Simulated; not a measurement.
# Dielectric response of GaN (110) films, part 2 of 5

How well do thin zincblende GaN (110) films screen a perpendicular field?

Plane-wave DFT, PBE, built-in PAW (the session's first sound run).

So far. Step 2 (Relaxation, 10 atoms, units 5): The gap is 1.50 eV, with the valence edge 5.78 eV and the conduction edge 4.28 eV under the upper vacuum level.

### 3. Single point on the relaxed film, 10 atoms, units 5

The film was relaxed beforehand; a single point on the relaxed positions gives its levels and potential.

input.yaml

```yaml
crystal:
  lattice:
    - [3.18198052, 0.0, 0.0]
    - [0.0, 4.5, 0.0]
    - [0.0, 0.0, 24.3639610307]
  atoms:
    - { symbol: Ga, position: [0.5, 0.5375370566, 0.3752580802] }
    - { symbol: "N", position: [0.0, 0.7427548504, 0.3652432025] }
    - { symbol: Ga, position: [0.0, -0.0103842992, 0.4318174117] }
    - { symbol: "N", position: [0.5, 0.2382041033, 0.4331016715] }
    - { symbol: Ga, position: [0.5, 0.4903082817, 0.499999989] }
    - { symbol: "N", position: [0.0, 0.7434682355, 0.4999999997] }
    - { symbol: Ga, position: [0.0, -0.0103843154, 0.5681825808] }
    - { symbol: "N", position: [0.5, 0.2382041238, 0.5668983296] }
    - { symbol: Ga, position: [0.5, 0.5375370742, 0.6247419213] }
    - { symbol: "N", position: [0.0, 0.7427548891, 0.6347568137] }
kpoints:
  mp_grid: { grid: [8, 6, 1] }
hamiltonian:
  xc: pbe
scf:
  occupations: { method: fixed }
  convergence: { dr2_threshold: 1.0e-09 }
efield:
  axis: 3
  dipole_correction: true
  ramp_position: 0.97
  ramp_width: 0.06
output:
  eigenvalues: true
  write_potential: true
  write_density: true
  volumetric_format: npy
```

Command:

```sh
> dft run input.yaml --threads 8 --pin off --max-ram 12288MiB --backend cpu --events-out ev --progress --plain --runs-dir out
```

Numbers of over 12 decimals in the logs are rounded to 6 here.

The program printed:

```text
[...]
Crystal: 10 atoms, lattice volume = 348.865 Å³
Basis set: ecut = 420 eV, 6813 PW (Γ)
Bands: 55, of which v1, the nominal top of the filled ones, is band 45 counted from 1 (44 counted from 0)
Symmetry: 2 space group operations
k-points: 20 of 48 (time reversal used)
[...]
SCF iter   1: F=—  HF=-20836.376970 eV  |F-HF|=—  |Δ(HF+E_count)|=         —  Δρ=2.06e-3  dr2=2.67e-2  ethr=1.77e-3  p=-0.000 e·Å  D=-8.71e-8 V/Å  ΔV_dip=0.00 eV  dr2_dipole=1.25e-9  V_vac-E_F(+/−)=5.68/5.68 eV  ⟨swp⟩=5.2  Hψ=4060  notcnv=0  defer=160
[...]
SCF iter   2: F=—  HF=-20836.379096 eV  |F-HF|=—  |Δ(HF+E_count)|=   2.13e-3  Δρ=1.47e-3  dr2=7.19e-3  ethr=2.96e-5  p=0.000 e·Å  D=6.33e-6 V/Å  ΔV_dip=-0.00 eV  dr2_dipole=4.20e-9  V_vac-E_F(+/−)=5.76/5.76 eV  ⟨swp⟩=3.0  Hψ=2025  notcnv=0  defer=160
density mixer auto → msr1: gapped (density of states about μ 0.11 of a free-electron gas's, 56 screened modes)
SCF iter   3: F=—  HF=-20836.378301 eV  |F-HF|=—  |Δ(HF+E_count)|=   7.96e-4  Δρ=5.85e-4  dr2=9.19e-4  ethr=7.98e-6  p=-0.000 e·Å  D=-2.95e-6 V/Å  ΔV_dip=0.00 eV  dr2_dipole=1.77e-10  V_vac-E_F(+/−)=5.76/5.76 eV  ⟨swp⟩=2.1  Hψ=1333  notcnv=0  defer=160
[...]
SCF iter  10: F=-20836.378673 eV  HF=-20836.378673 eV  |F-HF|=7.28e-11  |Δ(HF+E_count)|=  8.77e-10  Δρ=3.02e-7  dr2=3.54e-10  ethr=1.11e-12  p=0.000 e·Å  D=4.43e-7 V/Å  ΔV_dip=-0.00 eV  dr2_dipole=2.46e-11  V_vac-E_F(+/−)=5.78/5.78 eV  ⟨swp⟩=17.1  Hψ=5133  notcnv=0
SCF 1 converged in 10 iterations: F = -20836.378673 eV  dr2 = 3.54e-10
[...]
SCF converged after 10 iterations
Free energy (F): -20836.378673 eV
[...]
Internal energy: -20836.378673 eV  (E = F + TS)
E sigma→0 (E₀):  -20836.378673 eV
Fermi energy:    -0.714293 eV
Dipole field:    D = -0.000005 V/Å  (p = -0.000009 e·Å, saw-weighted, corrected)
Work function:   Φ+ = 5.7803 eV   Φ− = 5.7802 eV
[...]
--- Band table (eV; the first three rows and the last of 20) ---
  k-point 0: bands = [... 41 lower, -1.0976, -0.8397, -0.8276, -0.8252, 0.7849, 2.0296, 2.9317, 3.7892, ... 6 higher]
  k-point 1: bands = [... 41 lower, -1.1989, -1.1624, -1.0098, -0.7143, 1.4798, 2.1355, 3.0426, 3.7878, ... 6 higher]
  k-point 2: bands = [... 41 lower, -1.4818, -1.4749, -1.0704, -0.7816, 2.3952, 2.5406, 3.3112, 4.0381, ... 6 higher]
  k-point 19: bands = [... 41 lower, -2.2960, -2.0952, -1.2435, -0.7884, 2.2598, 2.8864, 4.6094, 5.1871, ... 6 higher]
```

The job ended after 12 s (8 threads of Arm Neoverse N1, shared host; peak memory 1.2 GiB).

This step gave:

| Property | Result |
| --- | --- |
| dipole along the normal | -8.89e-6 e·Å |

Running mean over 1.591 Å of the planar mean; the ramp of the sawtooth is left out. Table of electron's electrostatic potential energy less the highest filled level by z:

```tsv
z (Å)	electron's electrostatic potential energy less the highest filled level (eV)
4	5.78
6	5.77
8	2.47
10	-5.05
12	-4.22
14	-5.01
16	-0.218
18	5.75
20	5.78
```

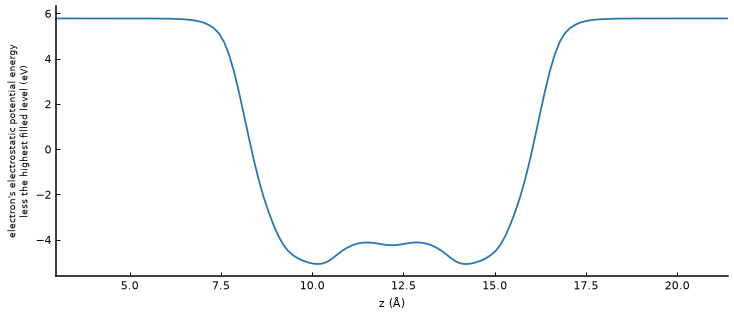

Electron's electrostatic potential energy less the highest filled level against z.

The gap is 1.50 eV, with the valence edge 5.78 eV and the conduction edge 4.28 eV under the upper vacuum level.

### 4. Atoms held, 10 atoms, units 5, field 0.05 V/Å

A sawtooth potential applies the field, turning back in the middle of the vacuum. With the dipole correction the typed value is the field outside the slab. The induced dipole is small, so the SCF threshold is tight.

input.yaml: that of step 3 with these lines changed.

```diff
@@ -22,3 +22,3 @@
   occupations: { method: fixed }
-  convergence: { dr2_threshold: 1.0e-09 }
+  convergence: { dr2_threshold: 1.0e-10 }
 efield:
@@ -28,4 +28,4 @@
   ramp_width: 0.06
+  amplitude: 0.05
 output:
-  eigenvalues: true
   write_potential: true
```

The program printed:

```text
[...]
Crystal: 10 atoms, lattice volume = 348.865 Å³
Basis set: ecut = 420 eV, 6813 PW (Γ)
Bands: 55, of which v1, the nominal top of the filled ones, is band 45 counted from 1 (44 counted from 0)
Symmetry: 2 space group operations
k-points: 20 of 48 (time reversal used)
[...]
SCF iter   1: F=—  HF=-20847.587163 eV  |F-HF|=—  |Δ(HF+E_count)|=         —  Δρ=9.52e-2  dr2=4.02e1  ethr=3.10e-3  p=0.035 e·Å  D=1.81e-2 V/Å  ΔV_dip=-0.44 eV  dr2_dipole=2.41e-4  V_vac-E_F(+/−)=10.80/10.14 eV  ⟨swp⟩=5.0  Hψ=4110  notcnv=0  defer=146
[...]
SCF iter  15: F=-20836.379419 eV  HF=-20836.379419 eV  |F-HF|=1.86e-10  |Δ(HF+E_count)|=  1.56e-10  Δρ=1.58e-7  dr2=5.18e-11  ethr=1.00e-12  p=0.030 e·Å  D=1.55e-2 V/Å  ΔV_dip=-0.38 eV  dr2_dipole=5.20e-16  V_vac-E_F(+/−)=6.13/5.40 eV  ⟨swp⟩=17.3  Hψ=4875  notcnv=0
SCF 1 converged in 15 iterations: F = -20836.379419 eV  dr2 = 5.18e-11
[...]
SCF converged after 15 iterations
[...]
Free energy (F): -20836.379419 eV
[...]
Internal energy: -20836.379419 eV  (E = F + TS)
E sigma→0 (E₀):  -20836.379419 eV
Fermi energy:    -0.713889 eV
Dipole field:    D = 0.015468 V/Å  (p = 0.029822 e·Å, saw-weighted, corrected)
Work function:   not extracted (applied field tilts the vacuum); planar V_es + V_field profile in the machine report
[...]
--- Band table (eV; the first three rows and the last of 20) ---
  k-point 0: bands = [... 41 lower, -1.0981, -0.8475, -0.8271, -0.8176, 0.7844, 2.0295, 2.9315, 3.7869, ... 6 higher]
  k-point 1: bands = [... 41 lower, -1.1996, -1.1629, -1.0091, -0.7139, 1.4788, 2.1359, 3.0424, 3.7865, ... 6 higher]
  k-point 2: bands = [... 41 lower, -1.4915, -1.4645, -1.0715, -0.7807, 2.3893, 2.5460, 3.3109, 4.0374, ... 6 higher]
  k-point 19: bands = [... 41 lower, -2.2967, -2.0948, -1.2442, -0.7877, 2.2586, 2.8872, 4.6091, 5.1863, ... 6 higher]
```

Wall time 15 s (8 threads); peak memory 1.2 GiB; 2 min of CPU time.

Numbers from this step:

```
gap on the k-mesh       : 1.498 eV
dipole along the normal : 0.02982 e·Å
```

The dipole is 0.0298 e·Å, and the gap on the mesh 1.498 eV.

### 5. Atoms held, 10 atoms, units 5, field -0.05 V/Å

input.yaml: that of step 4 with these lines changed.

```diff
@@ -28,3 +28,3 @@
   ramp_width: 0.06
-  amplitude: 0.05
+  amplitude: -0.05
 output:
```

The program printed:

```text
[...]
Crystal: 10 atoms, lattice volume = 348.865 Å³
Basis set: ecut = 420 eV, 6813 PW (Γ)
Bands: 55, of which v1, the nominal top of the filled ones, is band 45 counted from 1 (44 counted from 0)
Symmetry: 2 space group operations
k-points: 20 of 48 (time reversal used)
[...]
k-point 0: bands = [... 41 lower, -1.0981, -0.8475, -0.8271, -0.8176, 0.7844, 2.0295, 2.9315, 3.7869, ... 6 higher]
  k-point 1: bands = [... 41 lower, -1.1996, -1.1629, -1.0091, -0.7139, 1.4788, 2.1359, 3.0424, 3.7865, ... 6 higher]
  k-point 2: bands = [... 41 lower, -1.4915, -1.4645, -1.0715, -0.7807, 2.3893, 2.5460, 3.3109, 4.0374, ... 6 higher]
  k-point 19: bands = [... 41 lower, -2.2967, -2.0948, -1.2442, -0.7877, 2.2586, 2.8872, 4.6091, 5.1863, ... 6 higher]
[key lines of the parts left out:]
SCF converged after 15 iterations
Free energy (F): -20836.379419 eV
Fermi energy:    -0.713889 eV
Dipole field:    D = -0.015469 V/Å  (p = -0.029823 e·Å, saw-weighted, corrected)
```

Run time: 15 s. Hardware: 8 threads; peak memory 1.2 GiB; 2 min of CPU time.

The dipole is -0.0298 e·Å, and the gap on the mesh 1.498 eV.

### 6. Response with the atoms held, 10 atoms, units 5

This step: plane-wave DFT, PBE, built-in PAW; response to a field along the normal, atoms held.

The two fields give this film's response with the atoms held: the electronic part.

This step gave:

```
equivalent conductor thickness p/(ε₀AE) : 7.537 Å
distance between the outer atoms        : 6.566 Å
thickness                               : 7.955 Å
```

Local field over the applied field, running mean. From the potentials at -0.05 and 0.05 V/Å; running mean over 1.591 Å, taken twice. Local field over applied field against z:

```tsv
z (Å)	local field over applied field
4	1.000
5	0.997
6	0.975
7	0.850
8	0.527
9	0.206
10	0.120
11	0.142
12	0.145
13	0.145
14	0.127
15	0.147
16	0.390
17	0.753
18	0.949
19	0.993
20	0.999
```

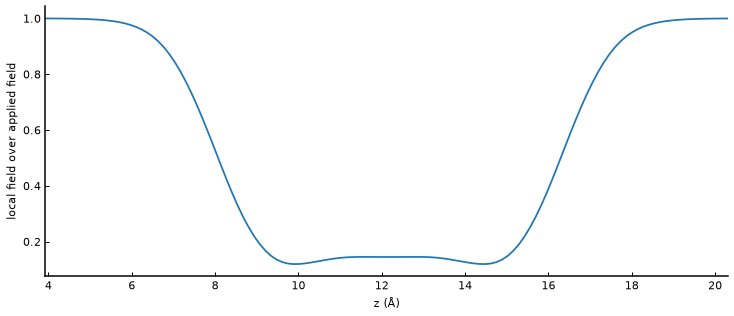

Local field over applied field against z.

The induced electron density oscillates, so the rows of the table below give means over windows of 1 Å about each position, cut where the curve ends. Its maxima inside the range that stand out by 2 % of the span (Å: e/Å³ per V/Å): 8.1: 0.00342, 9.1: 0.00147, 11.0: 5.0e-4, 12.5: 7.2e-4, 14.2: 9.6e-4, 15.6: -7.4e-4. Its minima: 8.8: 7.4e-4, 10.2: -9.6e-4, 11.9: -7.2e-4, 13.4: -5.0e-4, 15.3: -0.00147, 16.2: -0.00342.

Electrons, planar mean, per unit field. The induced electron density by z; means over each step:

```tsv
z (Å)	induced electron density (e/Å³ per V/Å)
4	2.6e-6
5	1.8e-5
6	1.6e-4
7	0.00103
8	0.00288
9	0.00112
10	-6.2e-4
11	2.5e-4
12	-1.2e-4
13	-8.5e-5
14	4.7e-4
15	-5.8e-4
16	-0.00238
17	-0.00178
18	-3.2e-4
19	-4.1e-5
20	-4.9e-6
```

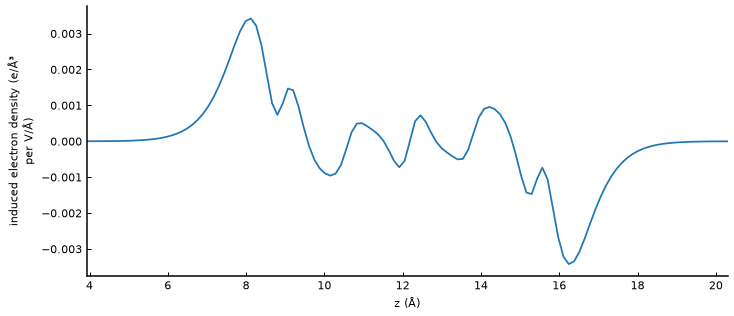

Induced electron density, plotted against z.

By hand: between -0.05 and 0.05 V/Å the dipole changes by 0.05965 e·Å, a slope of 0.5965 e·Å²/V. A perfect conductor of thickness t has p = ε₀AEt, so t = 180.95 × 0.5965 / 14.319 = 7.54 Å (e/ε₀ = 180.95 V·Å, A in Å²).

The induced dipole is that of a conductor 7.54 Å thick.

### 7. Field on, atoms free, 10 atoms, field 0.05 V/Å

This step: plane-wave DFT, PBE, built-in PAW.

Now the atoms may follow the field. A weak field makes forces of meV/Å to tens of meV/Å, so the force tolerance is set well below the usual one.

input.yaml: that of step 5 with these lines changed.

```diff
@@ -28,3 +28,6 @@
   ramp_width: 0.06
-  amplitude: -0.05
+  amplitude: 0.05
+relax:
+  f_tol: 0.0006
+  max_steps: 70
 output:
```

The program printed:

```text
[...]
Crystal: 10 atoms, lattice volume = 348.865 Å³
Basis set: ecut = 420 eV, 6813 PW (Γ), exchange–correlation on 48×64×360 points (8 copies of the dense FFT grid, shifted against one another)
Bands: 55, of which v1, the nominal top of the filled ones, is band 45 counted from 1 (44 counted from 0)
Symmetry: 2 space group operations
k-points: 20 of 48 (time reversal used)
[...]
SCF iter   1: F=—  HF=-20847.586656 eV  |F-HF|=—  |Δ(HF+E_count)|=         —  Δρ=9.52e-2  dr2=4.02e1  ethr=3.10e-3  p=0.035 e·Å  D=1.81e-2 V/Å  ΔV_dip=-0.44 eV  dr2_dipole=2.39e-4  V_vac-E_F(+/−)=10.80/10.14 eV  ⟨swp⟩=5.0  Hψ=4043  notcnv=0  defer=147
[...]
SCF iter  15: F=-20836.379431 eV  HF=-20836.379431 eV  |F-HF|=1.38e-10  |Δ(HF+E_count)|=  1.96e-10  Δρ=1.63e-7  dr2=5.41e-11  ethr=1.00e-12  p=0.030 e·Å  D=1.55e-2 V/Å  ΔV_dip=-0.38 eV  dr2_dipole=4.53e-17  V_vac-E_F(+/−)=6.13/5.40 eV  ⟨swp⟩=7.0  Hψ=6283  notcnv=0
SCF 1 converged in 15 iterations: F = -20836.379431 eV  dr2 = 5.41e-11
[...]
relax step   1: F+E_penalty+E_count = -20836.37943078 eV  Δ(F+E_penalty+E_count) = +0.000e0 eV  max|allowed force component| = 2.256e-2 eV/Å  Δτ_max = 0.0000 Å  (15 SCF iters, accepted)
[...]
SCF iter   8: F=-20836.379487 eV  HF=-20836.379487 eV  |F-HF|=1.96e-10  |Δ(HF+E_count)|=  1.06e-10  Δρ=1.57e-7  dr2=5.34e-11  ethr=1.00e-12  p=0.032 e·Å  D=1.64e-2 V/Å  ΔV_dip=-0.40 eV  dr2_dipole=9.93e-14  V_vac-E_F(+/−)=6.12/5.41 eV  ⟨swp⟩=7.0  Hψ=6556  notcnv=0
SCF 2 converged in 8 iterations: F = -20836.379487 eV  dr2 = 5.34e-11
relax step   2: F+E_penalty+E_count = -20836.37948683 eV  Δ(F+E_penalty+E_count) = -5.605e-5 eV  max|allowed force component| = 1.051e-2 eV/Å  Δτ_max = 0.0018 Å  (8 SCF iters, accepted)
SCF iter   1: F=—  HF=-20836.379368 eV  |F-HF|=—  |Δ(HF+E_count)|=         —  Δρ=9.71e-5  dr2=3.64e-5  ethr=2.98e-7  p=0.032 e·Å  D=1.64e-2 V/Å  ΔV_dip=-0.40 eV  dr2_dipole=8.74e-6  V_vac-E_F(+/−)=6.12/5.41 eV  ⟨swp⟩=2.0  Hψ=2360  notcnv=0  defer=160
[...]
SCF iter   8: F=-20836.379501 eV  HF=-20836.379501 eV  |F-HF|=4.37e-11  |Δ(HF+E_count)|=  2.18e-10  Δρ=1.37e-7  dr2=3.81e-11  ethr=1.00e-12  p=0.033 e·Å  D=1.69e-2 V/Å  ΔV_dip=-0.41 eV  dr2_dipole=1.24e-12  V_vac-E_F(+/−)=6.11/5.41 eV  ⟨swp⟩=7.0  Hψ=6330  notcnv=0
SCF 3 converged in 8 iterations: F = -20836.379501 eV  dr2 = 3.81e-11
relax step   3: F+E_penalty+E_count = -20836.37950121 eV  Δ(F+E_penalty+E_count) = -1.438e-5 eV  max|allowed force component| = 2.154e-3 eV/Å  Δτ_max = 0.0012 Å  (8 SCF iters, accepted)
SCF iter   1: F=—  HF=-20836.379358 eV  |F-HF|=—  |Δ(HF+E_count)|=         —  Δρ=2.07e-5  dr2=1.17e-6  ethr=1.92e-8  p=0.033 e·Å  D=1.69e-2 V/Å  ΔV_dip=-0.41 eV  dr2_dipole=3.93e-8  V_vac-E_F(+/−)=6.11/5.41 eV  ⟨swp⟩=2.2  Hψ=2272  notcnv=0  defer=93
[...]
SCF iter   6: F=-20836.379502 eV  HF=-20836.379502 eV  |F-HF|=5.46e-11  |Δ(HF+E_count)|=  4.37e-11  Δρ=1.48e-7  dr2=5.38e-11  ethr=1.00e-12  p=0.033 e·Å  D=1.69e-2 V/Å  ΔV_dip=-0.41 eV  dr2_dipole=2.37e-13  V_vac-E_F(+/−)=6.11/5.41 eV  ⟨swp⟩=6.0  Hψ=6731  notcnv=0
SCF 4 converged in 6 iterations: F = -20836.379502 eV  dr2 = 5.38e-11
relax step   4: F+E_penalty+E_count = -20836.37950174 eV  Δ(F+E_penalty+E_count) = -5.341e-7 eV  max|allowed force component| = 5.008e-4 eV/Å  Δτ_max = 0.0003 Å  (6 SCF iters, accepted)
NSCF: frozen V_eff on 20 k-points
[...]
SCF converged after 6 iterations
[...]
Free energy (F): -20836.379502 eV
[...]
Internal energy: -20836.379502 eV  (E = F + TS)
E sigma→0 (E₀):  -20836.379502 eV
Fermi energy:    -0.713870 eV
Dipole field:    D = 0.016910 V/Å  (p = 0.032603 e·Å, saw-weighted, corrected)
Work function:   not extracted (applied field tilts the vacuum); planar V_es + V_field profile in the machine report
[...]
--- Forces (eV/Å), atoms counted from 1 ---
  atom   1  Ga     0.00000000    -0.00041382     0.00007132
  atom   2  N      0.00000000     0.00043154    -0.00001513
  atom   3  Ga     0.00000000    -0.00027029    -0.00009808
  atom   4  N      0.00000000     0.00028841     0.00013729
  atom   5  Ga     0.00000000     0.00011402    -0.00042748
  atom   6  N      0.00000000    -0.00010441     0.00013730
  atom   7  Ga     0.00000000     0.00037709    -0.00003973
  atom   8  N      0.00000000    -0.00042843     0.00017008
  atom   9  Ga     0.00000000     0.00050081     0.00010152
  atom  10  N      0.00000000    -0.00049486    -0.00004043
  max |Σ_I F_I| component: 3.33e-6 eV/Å
--- Band table (eV; the first three rows and the last of 20) ---
  k-point 0: bands = [... 41 lower, -1.0974, -0.8432, -0.8266, -0.8211, 0.7846, 2.0293, 2.9323, 3.7873, ... 6 higher]
  k-point 1: bands = [... 41 lower, -1.1987, -1.1623, -1.0088, -0.7139, 1.4795, 2.1352, 3.0431, 3.7869, ... 6 higher]
  k-point 2: bands = [... 41 lower, -1.4842, -1.4711, -1.0705, -0.7810, 2.3935, 2.5413, 3.3117, 4.0380, ... 6 higher]
  k-point 19: bands = [... 41 lower, -2.2959, -2.0949, -1.2435, -0.7879, 2.2590, 2.8860, 4.6093, 5.1876, ... 6 higher]
--- Relaxed structure (4 steps of the walk, 4 accepted, 0 SCFs on fresh bases) ---
  F+E_penalty+E_count = -20836.37950174 eV   max|allowed force component| = 5.008e-4 eV/Å
  atoms:
    - { symbol: Ga, position: [0.5, 0.537605, 0.375294] }
    - { symbol: N, position: [0.0, 0.742830, 0.365179] }
    - { symbol: Ga, position: [0.0, -0.010376, 0.431816] }
    - { symbol: N, position: [0.5, 0.238210, 0.433088] }
    - { symbol: Ga, position: [0.5, 0.490261, 0.500038] }
    - { symbol: N, position: [0.0, 0.743441, 0.499963] }
    - { symbol: Ga, position: [0.0, -0.010414, 0.568196] }
    - { symbol: N, position: [0.5, 0.238202, 0.566903] }
    - { symbol: Ga, position: [0.5, 0.537506, 0.624811] }
    - { symbol: N, position: [0.0, 0.742735, 0.634711] }
```

Elapsed: 34 s, on 8 threads; peak memory 1.2 GiB; 4.4 min of CPU time.

Hardly anything moved in the relaxation; the energy changed by under 0.2 meV an atom.

This step gave:

```
dipole along the normal : 0.03260 e·Å
```

The relaxation took 4 steps and lowered the energy by 7.1e-5 eV; the largest force on the free atoms ends at 5.0e-4 eV/Å.

The dipole is 0.0326 e·Å, and the gap on the mesh 1.498 eV.

### 8. Relaxing in the field, 10 atoms, field -0.05 V/Å

The opposite sign, again from the field-free geometry; the difference of the two cancels what relaxes without a field.

input.yaml: that of step 7 with these lines changed.

```diff
@@ -28,3 +28,3 @@
   ramp_width: 0.06
-  amplitude: 0.05
+  amplitude: -0.05
 relax:
```

The program printed:

```text
[...]
Crystal: 10 atoms, lattice volume = 348.865 Å³
Basis set: ecut = 420 eV, 6813 PW (Γ), exchange–correlation on 48×64×360 points (8 copies of the dense FFT grid, shifted against one another)
Bands: 55, of which v1, the nominal top of the filled ones, is band 45 counted from 1 (44 counted from 0)
Symmetry: 2 space group operations
k-points: 20 of 48 (time reversal used)
[...]
- { symbol: Ga, position: [0.0, -0.010414, 0.431804] }
    - { symbol: N, position: [0.5, 0.238202, 0.433097] }
    - { symbol: Ga, position: [0.5, 0.490261, 0.499962] }
    - { symbol: N, position: [0.0, 0.743441, 0.500037] }
    - { symbol: Ga, position: [0.0, -0.010376, 0.568184] }
    - { symbol: N, position: [0.5, 0.238210, 0.566912] }
    - { symbol: Ga, position: [0.5, 0.537605, 0.624706] }
    - { symbol: N, position: [0.0, 0.742830, 0.634821] }
[key lines of the parts left out:]
SCF converged after 6 iterations
Free energy (F): -20836.379502 eV
Fermi energy:    -0.713870 eV
Dipole field:    D = -0.016910 V/Å  (p = -0.032602 e·Å, saw-weighted, corrected)
```

Run time: 34 s. Hardware: 8 threads; peak memory 1.2 GiB; 4.4 min of CPU time.

Hardly anything moved in the relaxation; the energy changed by under 0.2 meV an atom.

The relaxation took 4 steps and lowered the energy by 7.1e-5 eV; the largest force on the free atoms ends at 5.0e-4 eV/Å.

The dipole is -0.0326 e·Å, and the gap on the mesh 1.498 eV.

### 9. Response with the atoms relaxed, 10 atoms, units 5

This step: plane-wave DFT, PBE, built-in PAW; response to a field along the normal, atoms relaxed.

The two relaxed runs give the static response.

This step gave:

```yaml
equivalent_conductor_thickness_p_eps_0ae: 8.240 Å
distance_between_the_outer_atoms: 6.567 Å
```

Local field over the applied field, running mean. From the potentials at -0.05 and 0.05 V/Å; running mean over 1.591 Å, taken twice. The local field over applied field by z:

```tsv
z (Å)	local field over applied field
4	1.000
6	0.976
8	0.478
10	0.0417
12	0.0663
14	0.0693
16	0.309
18	0.952
20	0.999
```

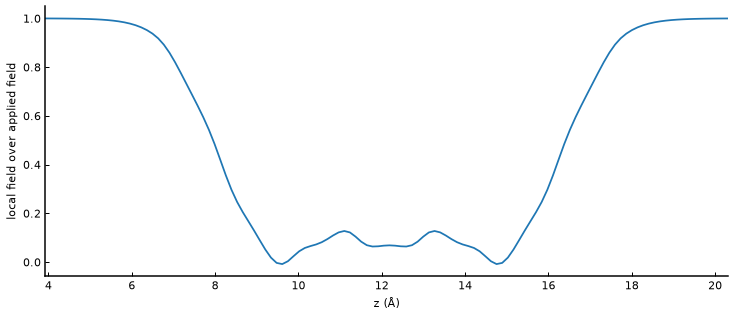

Local field over applied field against z.

The induced dipole is that of a conductor 8.24 Å thick.

(Continued in part 3 of 5.)

[Logs are printed without paths, hosts, clocks, repeated set-up lines and the standing remarks that a program may print on its own settings, such as how far it seeks lower states.]

[Hosts, paths, dates, database ids (printed as entryN), source tags and the programs' standing remarks are cut or masked in the printed files.]

[Maps of the electrostatic potential energy from the program leave out the sawtooth potential of an applied field or a dipole correction, so their vacuum need not be flat; planar profiles and work functions include it.]
